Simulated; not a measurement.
Input file:

```
crystal:
  lattice:
    - [4.3277269328, 0.0, 0.0]
    - [-2.1638634664, 3.7479214644, 0.0]
    - [0.0, 0.0, 21.1786130899]
  atoms:
    - { symbol: In, position: [0.0, 0.0, 0.0001192834] }
    - { symbol: In, position: [0.3333333333, 0.6666666667, 0.8304879435] }
    - { symbol: In, position: [0.6666666667, 0.3333333333, 0.6609006917] }
    - { symbol: In, position: [0.3333333333, 0.6666666667, 0.3393718688] }
    - { symbol: In, position: [0.6666666667, 0.3333333333, 0.1697138462] }
    - { symbol: Ga, position: [0.0, 0.0, 0.5000958414] }
    - { symbol: As, position: [0.3333333333, 0.6666666667, 0.9566345421] }
    - { symbol: As, position: [0.6666666667, 0.3333333333, 0.7871092198] }
    - { symbol: As, position: [0.0, 0.0, 0.6177931273] }
    - { symbol: As, position: [0.3333333333, 0.6666666667, 0.4658545228] }
    - { symbol: As, position: [0.6666666667, 0.3333333333, 0.2957342083] }
    - { symbol: As, position: [0.0, 0.0, 0.1261849046] }
basis:
  ecutwfc: 420
kpoints:
  mp_grid: { grid: [12, 12, 2] }
hamiltonian:
  xc: pbe
scf:
  occupations: { method: gaussian, width: 0.1 }
output:
  forces: true
  stress: true
  eigenvalues: true
  write_density: true
  write_potential: true
  elf: true
  volumetric_format: npy
relax:
  adjacent_minimum: "off"
  f_tol: 0.01
  max_steps: 80
  cell: { stress_tol: 0.05 }
```

Launched as:

```sh
dft run input.yaml --threads 1 --pin off --max-ram 2560MiB --backend cpu --events-out ev --progress --plain --runs-dir out
```

Below, planes, directions and counts refer to the conventional cell (a = 4.32 Å, b = 4.32 Å, c = 21.21 Å, α = 90.00°, β = 90.00°, γ = 120.00°).

The fields are those of the run's last geometry, not of the input's.

Space group P3m1; a structure generated by program, which may or may not match a known phase.

Theory: DFT PBE, scalar-relativistic, plane waves, PAW.

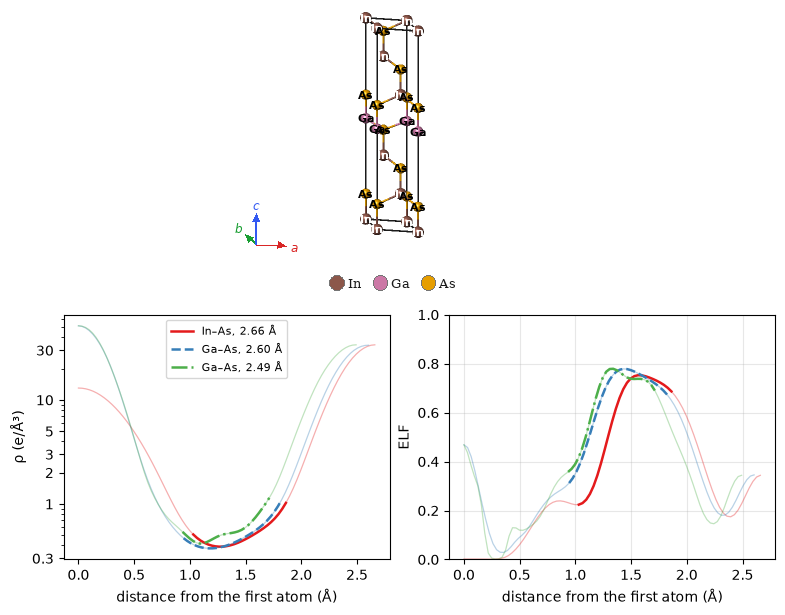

In$_{5}$GaAs$_{6}$. Valence pseudo-density and electron localisation function along straight lines between neighbouring atoms. Thin, pale parts lie inside the atomic spheres. The structure is drawn too.

The density is the valence pseudo-density of a PAW calculation; it isn't the true density close to the nuclei.

**What can be read from the curves?**

In–As (2.66 Å): ρ is about 0.39 e/Å³ halfway; the ELF peaks at about 0.75 between the atoms.
Ga–As (2.60 Å): ρ at the midpoint is about 0.39 e/Å³; the ELF peaks at about 0.80 between the atoms.
Ga–As (2.49 Å): ρ is about 0.49 e/Å³ halfway, with its minimum of 0.42 e/Å³ about 1.1 Å from Ga; the ELF peaks at about 0.80 between the atoms.

Run time: the PBE cell relaxation behind this (12 atoms in its input) needed 17 min of wall time on one thread of Intel Xeon at 2.5 GHz (Skylake/Cascade Lake), with a peak memory of 1.2 GiB. The host was shared, so the time is rough. The program was a development build.
